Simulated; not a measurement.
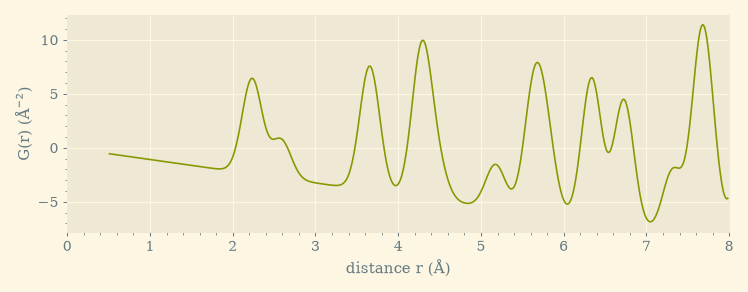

The curve is a calculated neutron PDF: distances of the static structure, each pair weighted by the product of the tabulated coherent neutron scattering lengths (natural isotope mix where the element has one), broadened by Gaussians with σ = 0.12 Å. No termination ripples are included.

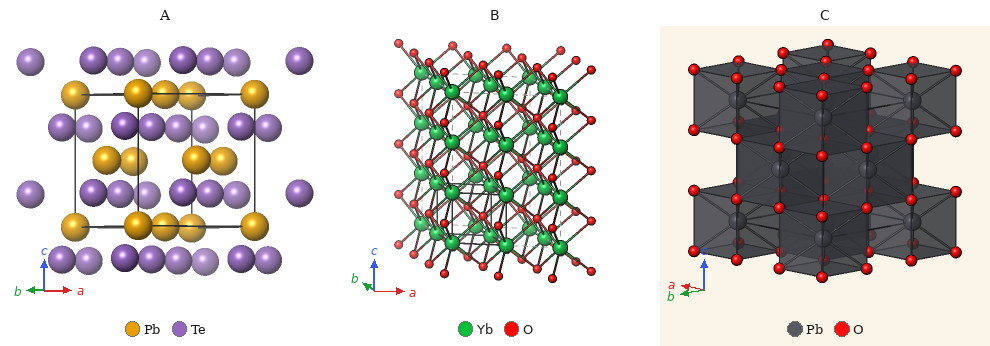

Candidate structures:

A. TePb, a = 7.206 Å, b = 7.206 Å, c = 7.206 Å, α = 90.00°, β = 90.00°, γ = 90.00°, F-43m

B. YbO, a = 3.248 Å, b = 3.248 Å, c = 2.985 Å, α = 90.00°, β = 90.00°, γ = 120.00°, P-6m2

C. PbO₂, a = 5.179 Å, b = 5.179 Å, c = 5.179 Å, α = 90.00°, β = 90.00°, γ = 90.00°, Fm-3m

Origins: A, the end point of a relaxation with the program, DFT PBEsol, scalar-relativistic, plane waves, PAW; the starting structure was generated, so it need not be a known form of this composition; B, the geometry relaxed with DFT PBEsol, scalar-relativistic, plane waves, PAW; the starting structure was generated, so it need not be a known form of this composition; C, the input geometry of an electronic-structure calculation (not necessarily at equilibrium); the starting structure was generated, so it need not be a known form of this composition.

> Which candidate gives this PDF?

Candidate C, PbO2, Fm-3m (first clear peaks at 2.24 Å (Pb–O) and 2.57 Å (O–O)). The others: A would give first clear peaks at 3.12 Å (Pb–Te) and 5.10 Å (Pb–Pb, Te–Te); B would give first clear peaks at 2.39 Å (Yb–O) and 3.24 Å (Yb–Yb).

Wall-clock times: PBEsol single point (3 atoms), 0.79 s; PBEsol cell relaxation (2 atoms), 21 s; PBEsol elastic-constant run (2 atoms), 62 s. They ran on 4 threads (processor not recorded). The times give a sense of scale, and aren't a controlled comparison. The program was a development build.
